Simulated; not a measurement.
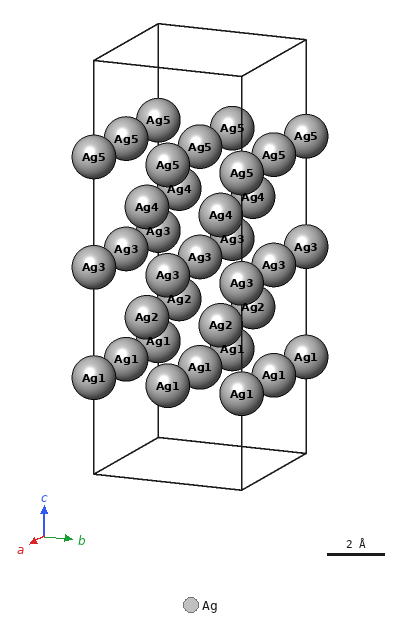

Figure 1. The input geometry (spheres-only view of the 2 × 2 repeat of the cell, with the vacuum cut short, seen slightly off an axis; atoms are numbered from 1 in the order of the input).

**Single-point calculation, with input and output: Ag**

- system: Ag (slab, 5 atoms in the cell)
- method: DFT, LDA, all-electron LAPW, scalar-relativistic, no spin polarisation

Figures and captions count atoms from 1; the log counts them from 0 in places.

What the program printed:
```
Ag: projections on atomic orbitals take those of the free atom 1s2 2s2 2p6 3s2 3p6 3d10 4s2 4p6 4d10 5s1, of charge +0.00 (hamiltonian.pseudopotentials.projection_atoms)
LAPW: plane waves up to 8.133 Å⁻¹, error target 1.0e-3 eV per atom; small_component_spin mean_spin; Ag in spheres of 1.415 Å, 19 of its electrons in bands, Dirac shells [] (how accurate: hamiltonian.pseudopotentials.lapw.basis_error, Limitations)
Engine: dft, aarch64-unknown-linux-gnu
Pseudopotentials: kind: all_electron
Pseudopotential: Ag, LAPW, valence charge 19, lapw/all_electron/scalar/gaussian/Ag, Koelling and Harmon's equation, gaussian nucleus
Functional definition: SPW92
  exchange = slater_x
  correlation = pw_c
Crystal: 5 atoms, lattice volume = 192.209 Å³
Basis set: ecut = 251.9888831599351 eV, 1763 PW (Γ), exchange–correlation at level 2
Bands: 57, of which v1, the nominal top of the filled ones, is band 48 counted from 1 (47 counted from 0)
Symmetry: 8 space group operations
k-points: 28 of 144
Non-local potential: Ag, projectors of the file, none
Initial density: superposition of atomic densities (neutral atoms: chi_scale 0, normalization atom)
Initial wavefunctions: plane waves of lowest kinetic energy (no species holds an atomic orbital)
Functional: x = slater, c = lda
iter 1 solved again at ethr=5.12e-4 eV; its pass at ethr=1.00e-1 eV (dr2=4.87e-1 eV) is discarded
SCF iter   1: F=—  HF=-722620.330505 eV  |F-HF|=—  |Δ(HF+E_count)|=         —  Δρ=1.51e-2  dr2=4.94e-1  ethr=5.12e-4  p=-0.000 e·Å  D=-1.85e-14 V/Å  ΔV_dip=0.00 eV  dr2_dipole=2.00e-23  V_vac-E_F(+/−)=4.84/4.84 eV  ⟨swp⟩=3.1  Hψ=10951  notcnv=0
efield: sawtooth ramp at fractional position 0.9500 (placed from the atoms, in the widest stretch of the axis that holds none; the zero of the levels goes with the place), width 0.1000; the density the first Hamiltonian is built on has a dipole p = -0.000 e·Å; the dipole correction subtracts the counter field D = -1.51e-13 V/Å, which shifts the + side's vacuum level by +0.00 eV against the − side's; the planar-averaged density in the ramp window peaks in size at 6.3e-7 e/Å³
preconditioner: auto → LDOS  [metal: Δε(μ)=0.053 eV  Ē_g=9.147 eV  σ=0.100 eV  W_gap=0.13  n_scr=46 (ndim 8)  ℏωp=19.9 eV  f_vac=0.538  D(μ)=1.36/eV (n_scr^D=8)  β→1.0]
SCF iter   2: F=—  HF=-722622.042393 eV  |F-HF|=—  |Δ(HF+E_count)|=    1.71e0  Δρ=1.06e-2  dr2=1.09e0  ethr=5.12e-4  p=0.000 e·Å  D=2.67e-6 V/Å  ΔV_dip=-0.00 eV  dr2_dipole=4.53e-9  V_vac-E_F(+/−)=4.60/4.60 eV  ⟨swp⟩=3.2  Hψ=5717  notcnv=0
SCF iter   3: F=—  HF=-722619.173315 eV  |F-HF|=—  |Δ(HF+E_count)|=    2.87e0  Δρ=2.64e-3  dr2=6.81e-2  ethr=5.12e-4  p=0.000 e·Å  D=9.17e-7 V/Å  ΔV_dip=-0.00 eV  dr2_dipole=6.38e-10  V_vac-E_F(+/−)=4.75/4.75 eV  ⟨swp⟩=3.0  Hψ=5217  notcnv=0
iter 4 solved again at ethr=3.02e-6 eV; its pass at ethr=7.17e-5 eV (dr2=2.87e-3 eV) is discarded
SCF iter   4: F=—  HF=-722618.941852 eV  |F-HF|=—  |Δ(HF+E_count)|=   2.31e-1  Δρ=7.45e-4  dr2=2.85e-3  ethr=3.02e-6  p=-0.000 e·Å  D=-2.31e-7 V/Å  ΔV_dip=0.00 eV  dr2_dipole=8.41e-13  V_vac-E_F(+/−)=4.67/4.67 eV  ⟨swp⟩=2.0  Hψ=8392  notcnv=0
SCF iter   5: F=—  HF=-722618.941110 eV  |F-HF|=—  |Δ(HF+E_count)|=   7.42e-4  Δρ=2.66e-4  dr2=2.49e-4  ethr=3.00e-6  p=-0.000 e·Å  D=-1.66e-8 V/Å  ΔV_dip=0.00 eV  dr2_dipole=1.24e-12  V_vac-E_F(+/−)=4.70/4.70 eV  ⟨swp⟩=2.0  Hψ=4542  notcnv=0
SCF iter   6: F=—  HF=-722618.940976 eV  |F-HF|=—  |Δ(HF+E_count)|=   1.34e-4  Δρ=7.22e-5  dr2=3.10e-5  ethr=2.62e-7  p=0.000 e·Å  D=5.52e-9 V/Å  ΔV_dip=-0.00 eV  dr2_dipole=1.87e-15  V_vac-E_F(+/−)=4.68/4.68 eV  ⟨swp⟩=3.0  Hψ=4750  notcnv=0
SCF iter   7: F=—  HF=-722618.940965 eV  |F-HF|=—  |Δ(HF+E_count)|=   1.04e-5  Δρ=2.25e-5  dr2=4.16e-6  ethr=3.26e-8  p=-0.000 e·Å  D=-1.33e-8 V/Å  ΔV_dip=0.00 eV  dr2_dipole=2.03e-14  V_vac-E_F(+/−)=4.68/4.68 eV  ⟨swp⟩=2.0  Hψ=4542  notcnv=0
SCF iter   8: F=—  HF=-722618.940965 eV  |F-HF|=—  |Δ(HF+E_count)|=   1.34e-7  Δρ=7.28e-6  dr2=1.08e-7  ethr=4.38e-9  p=-0.000 e·Å  D=-6.15e-9 V/Å  ΔV_dip=0.00 eV  dr2_dipole=2.74e-15  V_vac-E_F(+/−)=4.68/4.68 eV  ⟨swp⟩=2.0  Hψ=4542  notcnv=0
SCF iter   9: F=-722618.940965 eV  HF=-722618.940965 eV  |F-HF|=2.50e-8  |Δ(HF+E_count)|=   5.96e-8  Δρ=2.89e-6  dr2=2.53e-8  ethr=1.14e-10  p=-0.000 e·Å  D=-6.62e-10 V/Å  ΔV_dip=0.00 eV  dr2_dipole=3.14e-18  V_vac-E_F(+/−)=4.68/4.68 eV  ⟨swp⟩=2.3  Hψ=4557  notcnv=0
SCF 1 converged in 9 iterations: F = -722618.940965 eV  dr2 = 2.53e-8
SCF converged after 9 iterations
Free energy (F): -722618.940965 eV
Harris-Foulkes:  -722618.940965 eV  (|F-HF|=2.50e-8)
Internal energy: -722618.897998 eV  (E = F + TS)
E sigma→0 (E₀):  -722618.919481 eV
Entropy (-TS):   -0.042968 eV (-8.594 meV/atom)
Fermi energy:    5.594592 eV
Dipole field:    D = -0.000000 V/Å  (p = -0.000000 e·Å, saw-weighted, corrected)
Work function:   Φ+ = 4.6845 eV   Φ− = 4.6845 eV
Levels:          The Fermi level and band energies are counted from a zero that moves with the ramp; work functions are not
--- Per-component energies (eV) ---
  E_band       = -2280.822844
  E_kinetic    = 755335.752079
  E_xc         = -19661.549102
  E_efield     = 0.000000  (sawtooth field / dipole correction)
  E_electrostatic = -1458293.100975  (all electrons and nuclei)
  E_smearing   = -0.042968  (= −TS)
  E_closure    = 0.000000  (closes the sum)
  E_atoms      = -722601.244345  (free atoms, spherical and without spin; not in F)
  Σ components = -722618.940965   (vs F -722618.940965, Δ=0.00e0)
  Basis errors (estimates in eV, not in F): energy 3.3e-4 per atom: plane waves 2.6e-4 (1.4e-4 summed), levels above the bands 1.3e-36, relativity 1.9e-9, radial functions 6.6e-5, core shells 8.6e-7; eigenvalues (radial functions only) 9.3e-7; not estimated: angular momenta, meshes, grids; target (lapw.basis_error) 1.0e-3; muffin-tin radii Ag 1.415 Å
--- Forces (eV/Å), atoms counted from 1 ---
  atom   1  Ag    -0.00000000     0.00000000     0.17531830
  atom   2  Ag    -0.00000000     0.00000000    -0.17339606
  atom   3  Ag     0.00000000     0.00000000    -0.00000003
  atom   4  Ag     0.00000000     0.00000000     0.17339605
  atom   5  Ag     0.00000000     0.00000000    -0.17531828
  max |Σ_I F_I| component: 8.23e-9 eV/Å
--- Stress (GPa, compression-positive) ---
       -1.669354       0.000000      -0.000000
        0.000000      -1.669354       0.000000
       -0.000000       0.000000      -0.589488
  P = ⅓ Tr σ = -1.3094 GPa (-13.094 kbar)
--- Band table (eV; the first three rows and the last of 28) ---
  k-point 0: bands = ["-86.2841", "-86.2794", "-86.2524", "-85.9178", "-85.9178", "-49.8980", "-49.8392", "-49.7958", "-49.7958", "-49.7774", "-49.7774", "-49.7548", "-49.7327", "-49.7327", "-49.4572", "-49.4569", "-49.4240", "-49.4240", "-49.4239", "-49.4239", "-2.3481", "-1.3850", "-1.0713", "-0.9342", "-0.5655", "-0.5423", "-0.3710", "-0.0575", "0.3592", "0.5719", "0.7840", "0.7840", "1.2413", "1.2413", "1.5555", "1.6986", "1.8812", "1.8845", "1.8845", "1.8881", "2.1032", "2.4133", "2.4811", "2.4811", "2.6706", "2.7231", "2.8378", "2.8378", "3.5608", "5.6816", "6.8879", "10.0511", "10.4175", "11.1874", "12.5944", "13.5500", "15.6514"]
  k-point 1: bands = ["-86.2833", "-86.2789", "-86.2521", "-85.9173", "-85.9173", "-49.8957", "-49.8420", "-49.8006", "-49.7943", "-49.7893", "-49.7767", "-49.7515", "-49.7396", "-49.7329", "-49.4566", "-49.4564", "-49.4312", "-49.4312", "-49.4235", "-49.4234", "-2.2024", "-1.2653", "-0.9933", "-0.8514", "-0.5254", "-0.4271", "-0.2901", "0.0121", "0.3947", "0.6280", "0.7663", "0.8097", "1.0935", "1.2184", "1.4956", "1.7420", "1.7508", "1.8231", "1.8597", "1.8770", "2.1817", "2.2309", "2.5153", "2.5538", "2.5897", "2.5978", "2.6734", "2.8554", "3.8830", "5.9340", "7.2204", "10.1791", "10.5588", "11.3085", "12.7270", "13.6363", "15.6614"]
  k-point 2: bands = ["-86.2811", "-86.2774", "-86.2514", "-85.9158", "-85.9158", "-49.8901", "-49.8520", "-49.8134", "-49.8134", "-49.7899", "-49.7749", "-49.7564", "-49.7501", "-49.7338", "-49.4554", "-49.4553", "-49.4508", "-49.4507", "-49.4221", "-49.4221", "-1.7992", "-1.0110", "-0.8478", "-0.5547", "-0.4166", "-0.2644", "-0.1043", "0.3975", "0.5354", "0.7600", "0.7872", "0.8756", "0.8863", "1.1446", "1.2924", "1.5293", "1.6483", "1.7446", "1.7677", "1.8386", "2.0360", "2.1574", "2.1995", "2.4871", "2.5012", "2.7207", "2.7933", "2.8342", "4.5006", "6.5761", "8.0573", "10.5615", "10.9836", "11.6687", "13.1239", "13.6390", "14.0611"]
  k-point 27: bands = ["-86.2634", "-86.2633", "-86.2411", "-85.9021", "-85.9021", "-49.9106", "-49.9106", "-49.8799", "-49.8799", "-49.8213", "-49.8213", "-49.8124", "-49.8118", "-49.7942", "-49.5235", "-49.5235", "-49.5234", "-49.5234", "-49.4446", "-49.4446", "-1.0559", "-0.9785", "-0.8566", "-0.8566", "-0.6412", "-0.2547", "-0.2547", "-0.2509", "-0.0398", "0.6596", "0.6596", "1.7052", "1.7052", "1.9844", "2.1242", "2.3721", "2.5277", "2.5956", "2.5956", "2.6166", "2.9136", "2.9142", "2.9448", "3.2458", "3.2458", "7.7656", "7.7656", "9.4033", "9.4033", "11.4457", "11.4457", "12.8214", "12.8364", "12.8887", "13.1100", "13.1484", "13.5452"]
--- Löwdin populations: 5 sites ---
  site symbol       q [e]
     0     Ag     46.9297
     1     Ag     46.8575
     2     Ag     46.8548
     3     Ag     46.8575
     4     Ag     46.9297
  spilling = 0.002429 (of n_electrons = 235.000000)
```

File dos.tsv:
```
# E-E_F[eV]	g_bin_mean(E)[states/eV]	N(E)
# format = dft-dos/2
# fermi_ev = 5.594592
# fermi_mp_grid = 12 12 1
# fermi_mp_shift = 0 0 0
# tetrahedron_fermi_ev = 5.589340
# g_bin_mean(E): the states in a bin one row spacing wide, centred on E, divided by that spacing. States that the method places at a single energy (under output.dos.method: tetrahedron, those of a tetrahedron whose four corners have one energy) are counted whole in the row whose bin holds that energy (on the edge of two bins, in the lower row). The sum of g_bin_mean over a run of rows, times the row spacing, is the number of states from half a spacing under the first of them to half a spacing over the last (a plain sum, not the trapezoid rule).
-14.000000	0.000000e0	4.000000e1
-13.800000	0.000000e0	4.000000e1
-13.600000	0.000000e0	4.000000e1
-13.400000	0.000000e0	4.000000e1
-13.200000	0.000000e0	4.000000e1
-13.000000	0.000000e0	4.000000e1
-12.800000	0.000000e0	4.000000e1
-12.600000	0.000000e0	4.000000e1
-12.400000	0.000000e0	4.000000e1
-12.200000	0.000000e0	4.000000e1
-12.000000	0.000000e0	4.000000e1
-11.800000	0.000000e0	4.000000e1
-11.600000	0.000000e0	4.000000e1
-11.400000	0.000000e0	4.000000e1
-11.200000	0.000000e0	4.000000e1
-11.000000	0.000000e0	4.000000e1
-10.800000	0.000000e0	4.000000e1
-10.600000	0.000000e0	4.000000e1
-10.400000	0.000000e0	4.000000e1
-10.200000	0.000000e0	4.000000e1
-10.000000	0.000000e0	4.000000e1
-9.800000	0.000000e0	4.000000e1
-9.600000	0.000000e0	4.000000e1
-9.400000	0.000000e0	4.000000e1
-9.200000	0.000000e0	4.000000e1
-9.000000	0.000000e0	4.000000e1
-8.800000	0.000000e0	4.000000e1
-8.600000	0.000000e0	4.000000e1
-8.400000	0.000000e0	4.000000e1
-8.200000	0.000000e0	4.000000e1
-8.000000	1.192889e-2	4.000000e1
-7.800000	2.954900e-1	4.002667e1
-7.600000	3.013294e-1	4.009047e1
-7.400000	3.559521e-1	4.015659e1
-7.200000	3.683615e-1	4.022883e1
-7.000000	4.695561e-1	4.030647e1
-6.800000	9.545616e-1	4.044882e1
-6.600000	3.382707e0	4.069970e1
-6.400000	8.651268e0	4.211026e1
-6.200000	1.061137e1	4.390628e1
-6.000000	1.102596e1	4.609289e1
-5.800000	1.344436e1	4.881034e1
-5.600000	1.027635e1	5.101479e1
-5.400000	1.059201e1	5.304460e1
-5.200000	1.182117e1	5.529113e1
-5.000000	1.223871e1	5.761675e1
-4.800000	1.639899e1	6.027231e1
-4.600000	1.299239e1	6.377275e1
-4.400000	1.429457e1	6.617866e1
-4.200000	1.343121e1	6.887679e1
-4.000000	1.439222e1	7.169415e1
-3.800000	1.493138e1	7.469847e1
-3.600000	1.466160e1	7.782009e1
-3.400000	1.443671e1	8.056158e1
-3.200000	1.685555e1	8.381789e1
-3.000000	1.880322e1	8.714932e1
-2.800000	1.012553e1	9.045633e1
-2.600000	2.818036e0	9.154967e1
-2.400000	1.527436e0	9.196792e1
-2.200000	1.157215e0	9.221091e1
-2.000000	1.117206e0	9.243613e1
-1.800000	1.197295e0	9.266618e1
-1.600000	1.242697e0	9.291356e1
-1.400000	1.215382e0	9.315844e1
-1.200000	1.239678e0	9.340274e1
-1.000000	1.269697e0	9.365456e1
-0.800000	1.294172e0	9.391022e1
-0.600000	1.402289e0	9.417572e1
-0.400000	1.528576e0	9.447479e1
-0.200000	1.312446e0	9.476486e1
0.000000	1.155893e0	9.500607e1
0.200000	1.280002e0	9.524157e1
0.400000	1.467241e0	9.552301e1
0.600000	1.490824e0	9.581687e1
0.800000	1.606551e0	9.612602e1
1.000000	1.630253e0	9.645620e1
1.200000	1.437159e0	9.676399e1
1.400000	1.408501e0	9.704126e1
1.600000	1.501386e0	9.733294e1
1.800000	1.535263e0	9.763450e1
2.000000	1.603387e0	9.796027e1
2.200000	1.340318e0	9.824843e1
2.400000	1.366338e0	9.851405e1
2.600000	1.434127e0	9.879748e1
2.800000	1.265405e0	9.907332e1
3.000000	1.460744e0	9.931354e1
3.200000	1.750252e0	9.966208e1
3.400000	1.981698e0	1.000295e2
3.600000	1.993900e0	1.004307e2
3.800000	2.004832e0	1.008365e2
4.000000	1.604806e0	1.011951e2
4.200000	1.726988e0	1.015212e2
4.400000	1.524310e0	1.018553e2
4.600000	1.523023e0	1.021594e2
4.800000	1.507025e0	1.024506e2
5.000000	2.140770e0	1.027980e2
5.200000	2.591360e0	1.032904e2
5.400000	2.329675e0	1.037984e2
5.600000	2.434871e0	1.042449e2
5.800000	3.197568e0	1.048213e2
6.000000	2.621424e0	1.054154e2
6.200000	2.907245e0	1.059839e2
6.400000	2.413467e0	1.065140e2
6.600000	2.640336e0	1.069871e2
6.800000	2.665965e0	1.075231e2
7.000000	2.460237e0	1.080376e2
7.200000	2.753170e0	1.085922e2
7.400000	2.873653e0	1.091168e2
7.600000	3.700463e0	1.097823e2
7.800000	3.175446e0	1.104824e2
8.000000	3.458224e0	1.110826e2
```

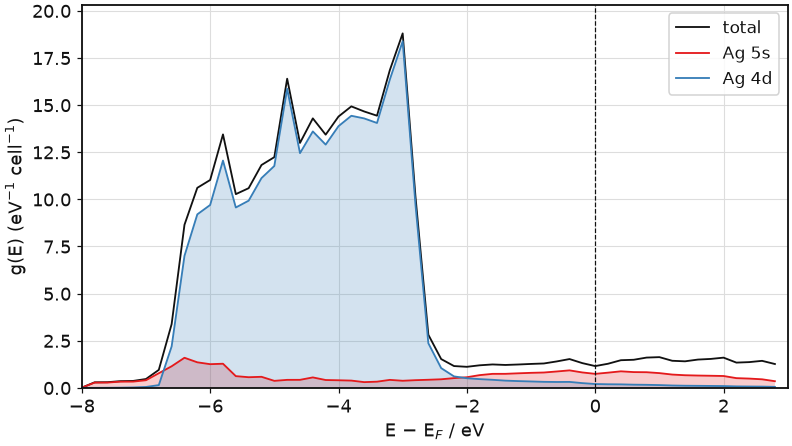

Figure 2. Density of states (projected on atomic shells), with energies from the Fermi level. There are states at the Fermi level: a metal at this level of theory.

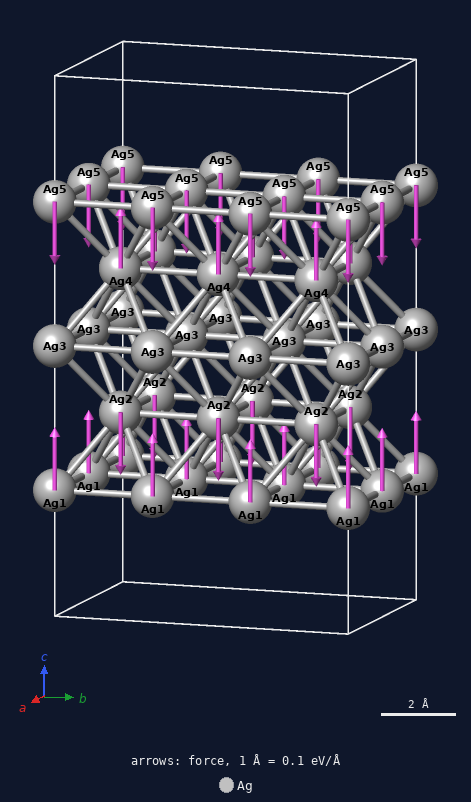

Figure 3. Forces on the atoms as pink arrows (ball-and-stick view of the 2 × 3 repeat of the cell, with the vacuum cut short, seen slightly off an axis; atoms are numbered from 1 in the order of the input). The largest act on Ag1, Ag2, Ag4, Ag5 (0.18 eV/Å). The geometry is not a stationary point of this energy.

This output came from the following input.

Input:
```yaml
crystal:
  lattice:
    - [2.8297444621, 0.0, 0.0]
    - [0.0, 2.8297444621, 0.0]
    - [0.0, 0.0, 24.0037]
  atoms:
    - { symbol: Ag, position: [0.0, 0.0, 0.3332814111] }
    - { symbol: Ag, position: [0.5, 0.5, 0.4166407053] }
    - { symbol: Ag, position: [0.0, 0.0, 0.5] }
    - { symbol: Ag, position: [0.5, 0.5, 0.5833592947] }
    - { symbol: Ag, position: [0.0, 0.0, 0.6667185889] }
kpoints:
  mp_grid: { grid: [12, 12, 1] }
scf:
  occupations: { method: fermi_dirac, width: 0.1 }
hamiltonian:
  xc: lda
  pseudopotentials: { kind: all_electron, lapw: { basis_error: 0.001 } }
output:
  forces: true
  stress: true
  eigenvalues: true
  populations: true
  dos: { projected: true, de: 0.2, e_range: [-14, 8] }
efield:
  axis: 3
  amplitude: 0
  dipole_correction: true
```

Launched with:
```bash
dft run input.yaml --threads 2 --pin off --max-ram 4096MiB --backend cpu --events-out ev --progress --plain --runs-dir out
```

Results in brief:

- outcome: converged
- electrons in bands: 95
- free energy: −722618.9410 eV
- Fermi energy: 5.595 eV
- electronic character: metal
- largest force (length of the vector): 0.175 eV/Å
- hardware: 2 threads of Arm Neoverse V2, 24 GiB of memory available, shared host
- wall time: 91 s (CPU time 3 min)
- peak memory: 0.74 GiB
